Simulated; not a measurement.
System: Nb.

```xyz
1
Lattice="2.6719 0.0000 0.0000 0.0000 2.6719 0.0000 0.0000 0.0000 2.6719" Properties=species:S:1:pos:R:3 pbc="T T T"
Nb    0.0000    0.0000    0.0000
```

Space group Pm-3m; set up as Nb, simple cubic; a generated structure, not necessarily the stable one; changed on purpose from its base cell (volume × 0.96); computed pressure about 5 GPa in this cell; the program warned that a starting moment wasn't kept; spin-polarised, but the moments vanished.

Level of theory: DFT, r2SCAN, plane waves (500 eV) with PAW, scalar-relativistic.

**Predict the valence pseudo-density and electron localisation function between the atoms.**

Nb–Nb (2.67 Å): the density is about 0.42 e/Å³ at the midpoint; the ELF is about 0.30 at the midpoint.

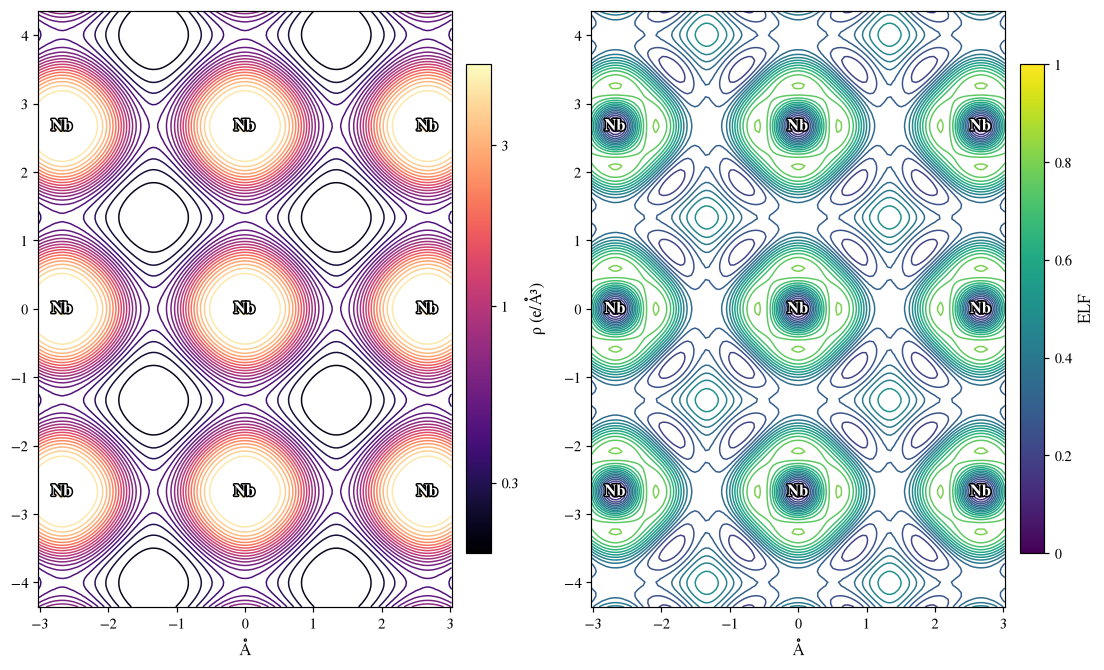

Computed valence pseudo-density and electron localisation function on the (100) plane of the conventional cell, in this order. 

The density is the valence pseudo-density of a PAW calculation; it isn't the true density close to the nuclei.

A run of the r2SCAN equation of state behind this needed 3.5 s of wall time on 2 threads of Intel Xeon 6975P-C (Granite Rapids), with a peak memory of 0.4 GiB. The host was shared, so the time is rough. The program was a development build.
